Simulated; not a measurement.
System: antifluorite-type Cu₂S, space group Fm-3m, 3 atoms in the primitive cell, relaxed with r2SCAN; unstrained, cubic a = 5.529 Å. The cell is strained along z with the other two lengths held; symmetry fixes the atoms. Points keep the names of the unstrained cell; those that the strain makes unlike carry their directions on the cubic axes x, y, z. HSE06, built-in PAW set, no spin polarisation, no spin-orbit coupling, 6×6×6 k mesh, 420 eV cutoff, Fermi-Dirac smearing of 0.02 eV.

At 0 % the lowest conduction levels at the points plotted lie 0.35 eV (Γ), 1.89 eV (L), 2.64 eV (X [100]/[010]) and 2.64 eV (X [001]) above the valence top at Γ.

### How does each level move from 0 % to +2.61 %?

Γ falls by 0.09 eV, L falls by 0.08 eV, X [100]/[010] falls by 0.07 eV and X [001] rises by 0.10 eV. Unstrained, the X points are equivalent. At +2.61 % the lowest conduction level is 2.57 eV at X [100]/[010] and 2.74 eV at X [001] above the valence top, a splitting of 0.17 eV, or 66 meV for each 1 % of strain on average. The lowest is the one at Γ, over the whole range, so among these points the gap stays direct.

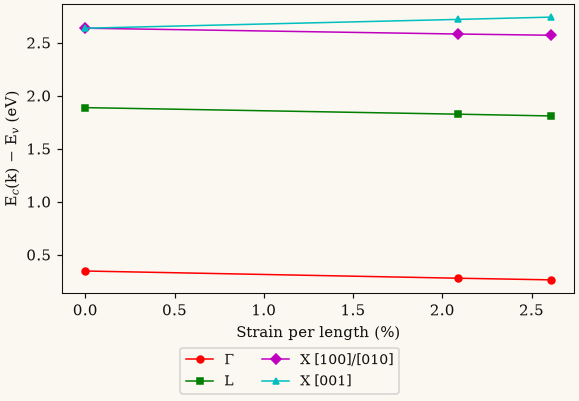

Lowest conduction level at each named k point, counted from the valence-band top at Γ.

```csv
strain,Γ (eV),L (eV),X [100]/[010] (eV),X [001] (eV)
0 %,0.35,1.89,2.64,2.64
+2.09 %,0.28,1.82,2.58,2.72
+2.61 %,0.26,1.81,2.57,2.74
```

The strain splits the threefold valence top at Γ, and levels count from its highest part. The k mesh is thin for exact exchange. The PAW data sets were made with another functional. The cell was built by a generator and needn't be a form met in nature.

Timing: 3 timed runs behind this (HSE06 single point; inputs of 3 atoms) took 30 s to 2.4 min of wall time each, on 2 to 4 threads (processor not recorded). The program was a development build.
